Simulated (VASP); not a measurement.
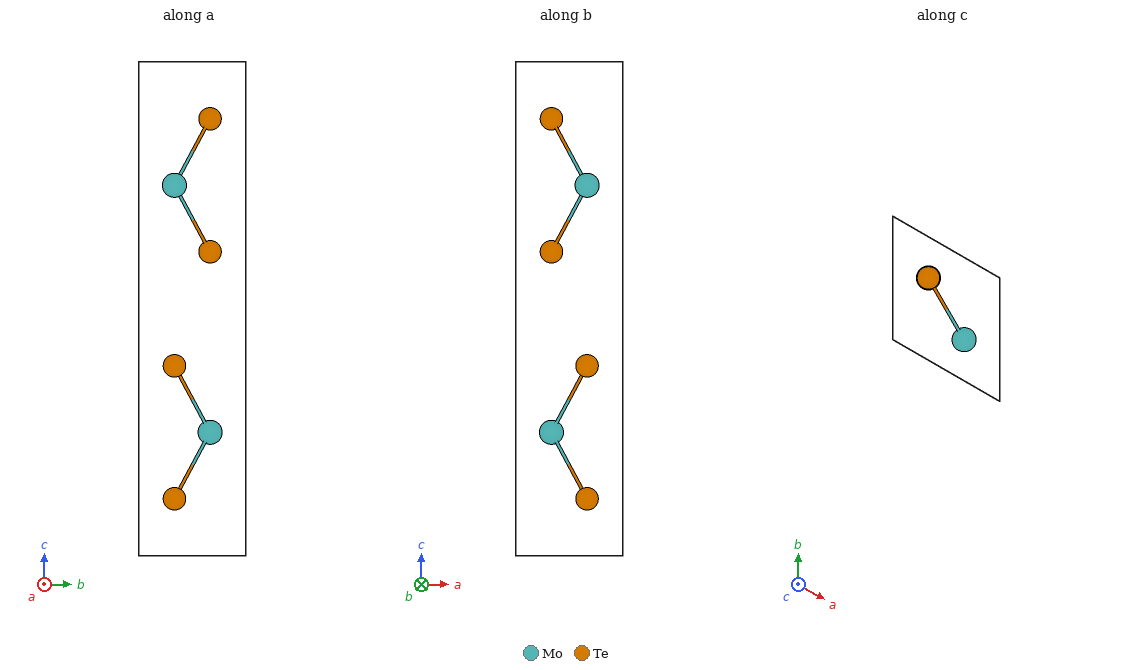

This ball-and-stick model is shown along the a axis, along the b axis and along the c axis. The box is the conventional unit cell; atoms on or close to its faces, edges and corners are drawn wherever they repeat.

Lattice parameters: a = 3.400 Å, b = 3.400 Å, c = 13.610 Å, α = 90.00°, β = 90.00°, γ = 120.00°.

### Convert the drawing into a table of Wyckoff sites, with free fractional coordinates to two decimals.

Space group P6_3/mmc (No. 194).
| atom | site | x | y | z |
| --- | --- | --- | --- | --- |
| Mo | 2c | 0.3333 | 0.6667 | 0.25 |
| Te | 4f | 0.6667 | 0.3333 | 0.38 |

Origin of the cell: a structure type filled with these elements by a generator (whether the compound takes this form wasn't checked). The cell was then strained or its atoms displaced on purpose. A calculation with VASP used it as input.

At this level of theory the run's own cell isn't at rest (compressed, at 9 GPa), so its distances can differ from those at equilibrium, the more so the softer the solid.

Timing: the PBE single point behind this (6 atoms in its input) took 5 min of wall time on one MPI rank of Intel Xeon Platinum 8488C. Launch command: `mpirun -np 1 vasp_std`. The host was shared with other jobs, which can slow a run.
